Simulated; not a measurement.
```cif
data_structure
_symmetry_space_group_name_H-M 'P 1'
_symmetry_Int_Tables_number 1
_cell_length_a 12.1999
_cell_length_b 2.9703
_cell_length_c 5.1447
_cell_angle_alpha 90.000
_cell_angle_beta 98.081
_cell_angle_gamma 90.000
_cell_volume 184.58
loop_
_atom_site_label
_atom_site_type_symbol
_atom_site_fract_x
_atom_site_fract_y
_atom_site_fract_z
_atom_site_occupancy
Pd1 Pd 0.75000 0.00000 0.75000 1
Pd2 Pd 0.25000 0.50000 0.75000 1
Cr1 Cr 0.50000 0.50000 0.50000 1
Cr2 Cr 0.00000 0.00000 0.50000 1
O1 O 0.58215 0.00000 0.69405 1
O2 O 0.08215 0.50000 0.69405 1
O3 O 0.91785 0.50000 0.30595 1
O4 O 0.41785 0.00000 0.30595 1
Pd3 Pd 0.75000 0.50000 0.25000 1
Pd4 Pd 0.25000 0.00000 0.25000 1
Cr3 Cr 0.50000 0.00000 0.00000 1
Cr4 Cr 0.00000 0.50000 0.00000 1
O5 O 0.58215 0.50000 0.19405 1
O6 O 0.08215 0.00000 0.19405 1
O7 O 0.91785 0.00000 0.80595 1
O8 O 0.41785 0.50000 0.80595 1
```

Space group R-3m; started from the delafossite prototype, which need not be the ambient phase; spin-polarised.

Computed with DFT PBE, scalar-relativistic, plane waves, PAW.

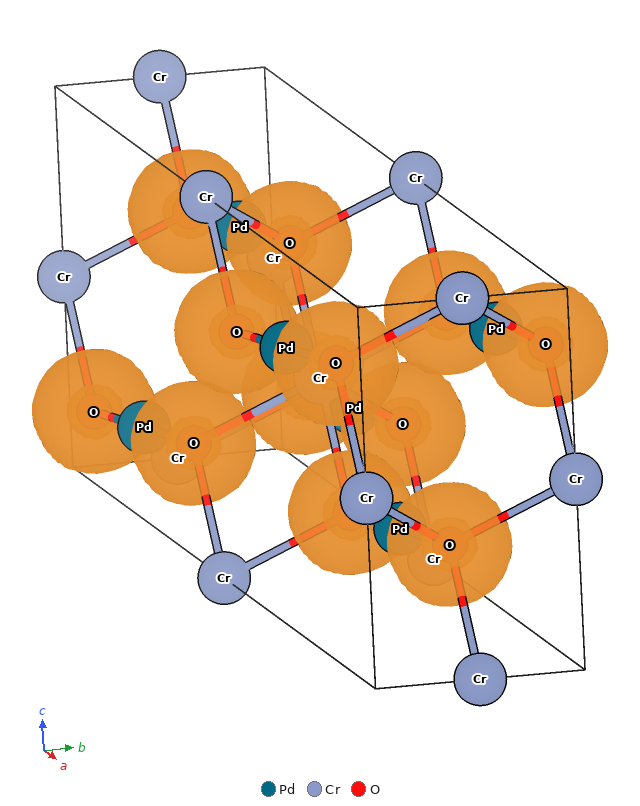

CrPdO₂. Isosurface of the ELF at 0.7 (orange), seen slightly off an axis. Core shells and regions of very low density are left out. Sticks mark near contacts.

In a PAW calculation such maps are meaningful between the atoms, not at the nuclei.

**Describe the localisation domains.**

The surface consists of eight regions wrapped around O (the valence shell of each), counted in one cell of 16 atoms. Regions shared between cells count once.

Values along the shortest contacts:
Cr–O (1.98 Å): the ELF peaks at about 0.85 in the valence shell of O, 0.6 Å from its nucleus, and is about 0.20 at the midpoint (no shared electron pair shows on this line). Pd–O (2.03 Å): the ELF peaks at about 0.85 in the valence shell of O, 0.6 Å from its nucleus, and is about 0.15 at the midpoint: no shared electron pair shows on this line.

The PBE single point behind this (8 atoms in its input) took 3.3 min (wall time) on 2 threads of Arm Neoverse V2, with a peak memory of 1.9 GiB. Command: `dft run input.yaml --threads 2 --pin off --max-ram 2662MiB --backend cpu --events-out ev --progress --plain --runs-dir out`. The host was shared with other jobs. The program was a development build.
